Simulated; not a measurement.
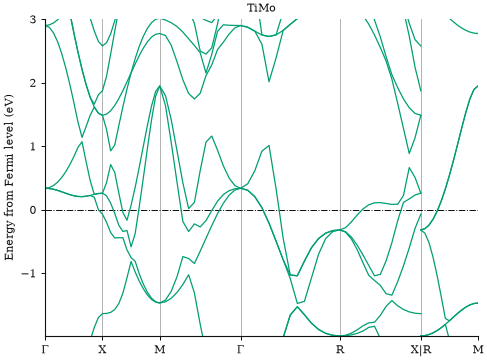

Band structure of TiMo, space group Pm-3m, 2 atoms in the cell. Method: DFT PBE, scalar-relativistic, plane waves, PAW, no spin polarisation, 18×18×18 k mesh, 420 eV cutoff, Gaussian smearing of 0.1 eV. Energies are counted from the Fermi level.

A metal: 3 bands cross the Fermi level along this path. Bands cross the Fermi level on every line of the path.

The structure is an invented one, so it need not be a known or stable phase.

The PBE single point behind this (2 atoms in its input) took 29 s of wall time on one thread of Arm Neoverse V1, with a peak memory of 0.41 GiB. The host was shared, so the time is rough. The program was a development build.
